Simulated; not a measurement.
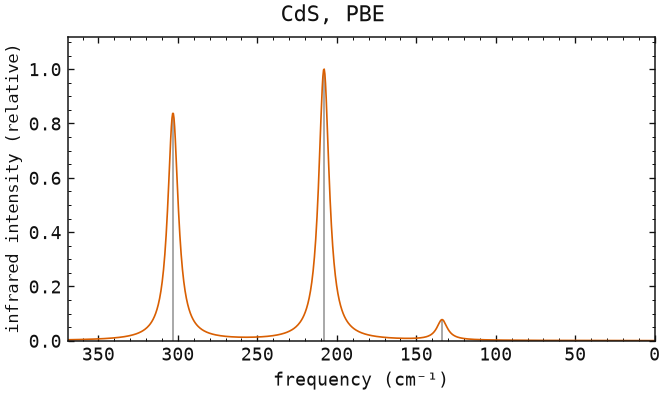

The picture above shows the infrared spectrum of the zone-centre phonons for CdS, space group I-43m (No. 217) (cell built by us, not taken from a database). Lines are broadened by Lorentzians of 8 cm⁻¹ full width; the spectrum is scaled to its strongest line. These are zero-field (TO) frequencies; inactive modes don't show.

Structure:
```cif
data_structure
_symmetry_space_group_name_H-M 'P 1'
_symmetry_Int_Tables_number 1
_cell_length_a 7.0016
_cell_length_b 7.0016
_cell_length_c 7.0016
_cell_angle_alpha 109.471
_cell_angle_beta 109.471
_cell_angle_gamma 109.471
_cell_volume 264.22
loop_
_atom_site_label
_atom_site_type_symbol
_atom_site_fract_x
_atom_site_fract_y
_atom_site_fract_z
_atom_site_occupancy
Cd1 Cd 0.32147 0.32147 0.32147 1
Cd2 Cd 0.00000 0.00000 0.67853 1
Cd3 Cd 0.00000 0.67853 0.00000 1
Cd4 Cd 0.67853 0.00000 0.00000 1
S1 S 0.67383 0.67383 0.67383 1
S2 S 0.00000 0.00000 0.32617 1
S3 S 0.00000 0.32617 0.00000 1
S4 S 0.32617 0.00000 0.00000 1
```

Computed with an electronic-structure code: infrared-active and silent optical phonons at the zone centre of an insulator with atoms at rest in the given cell, intensity summed over the level, zero macroscopic field, imaginary frequencies are negative; PAW. Level: PBE, no spin polarisation.

- wave cutoff: 420 eV
- k mesh: 6×6×6
- occupations: fixed
- pressure: 0 GPa

Q: Which are the strongest infrared lines?

A: The strongest infrared line is at 208.1 cm⁻¹, followed by 303.1 (84 % of it) and 133.8 (7 % of it).

Limits of the calculation: response not fully shown to be converged on the k mesh.

Run time: the PBE phonon run behind this took 22 min of wall time on one thread of Arm Neoverse V1, with a peak memory of 2.3 GiB. Command: `dft run input.yaml --threads 1 --pin off --max-ram 2560MiB --backend cpu --events-out ev --progress --plain --runs-dir out`. The host was shared with other jobs. The program was a development build.
